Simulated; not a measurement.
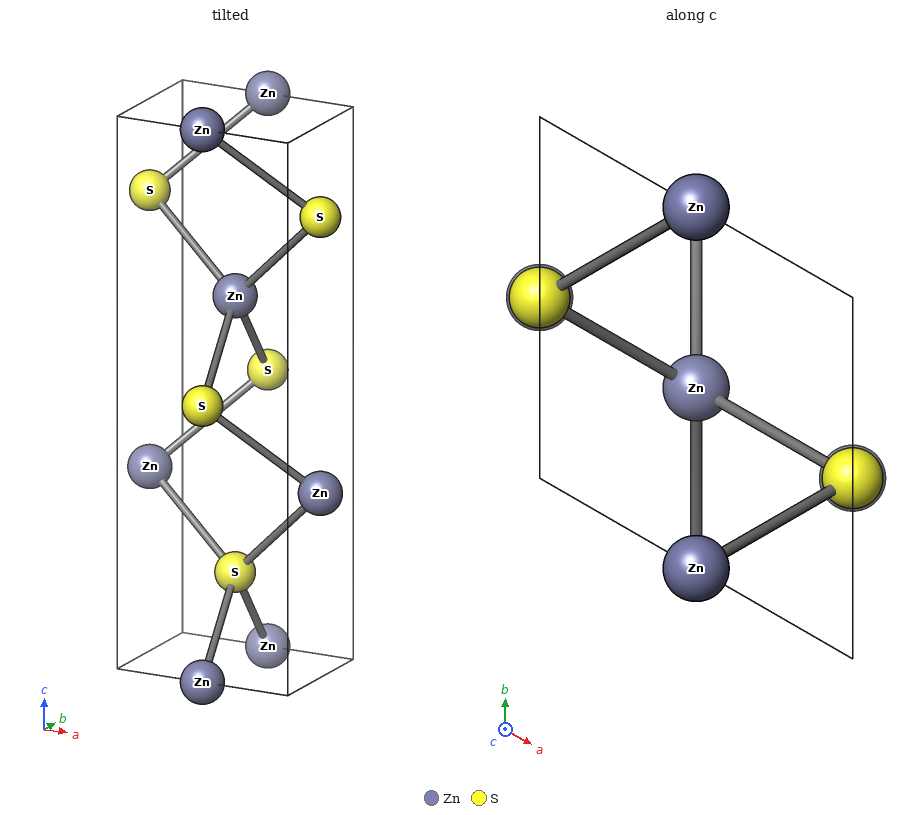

Structure drawing (ball-and-stick), viewed slightly off an axis and along the c axis. The parallelepiped is the conventional unit cell. Cell: a = 3.80 Å, b = 3.80 Å, c = 8.73 Å, α = 90.00°, β = 90.00°, γ = 120.00°.

Its origin is a structure type filled with these elements by a generator (whether the compound takes this form wasn't checked). Earlier steps of the study may have refined or changed the cell and positions. The program was used for an electronic-structure calculation on it.

**Summary of the structure:**

The compound is ZnS. It belongs to space group P6_422 (No. 181) and has a primitive hexagonal lattice. In the cell are 3 Zn, 3 S, which makes 3 formula units. Zn is linked to four S at about 2.4 Å. About every S there are four Zn at about 2.4 Å. The bonds build a three-dimensional framework.

Level of theory and settings: DFT PBE, scalar-relativistic, plane waves, PAW, plane waves up to 420 eV, a 12×12×4 grid in reciprocal space, Gaussian smearing of 0.02 eV, no spin polarisation.

**Is it conducting or gapped at this level?**

A semiconductor at this level, with a gap of 1.42 eV, indirect.

**What charge does Bader's analysis assign to each element?**

Zn +0.89 e; S -0.89 e.

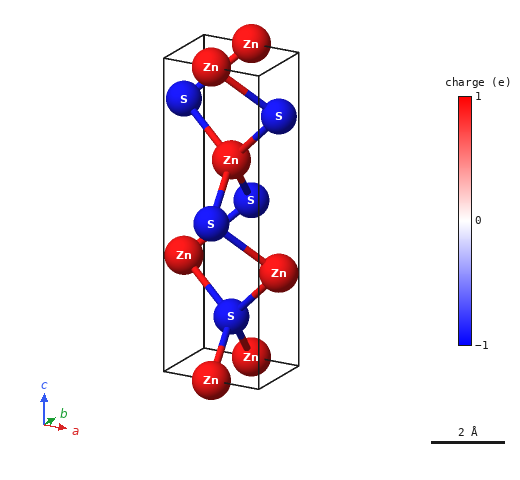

The atoms coloured by those charges. The run's cell of 6 atoms is drawn.

**Is the structure in equilibrium?**

Yes. All forces vanish to within 0.01 eV/Å. The pressure is 0.0 GPa, close to zero.

Time and hardware: the PBE single point behind this (6 atoms in its input) took 2.5 min of wall time on one thread of Arm Neoverse V2, with a peak memory of 0.62 GiB. The command was `dft run input.yaml --threads 1 --pin off --max-ram 2560MiB --backend cpu --events-out ev --progress --plain --runs-dir out`. The host was shared with other jobs. The program was a development build.
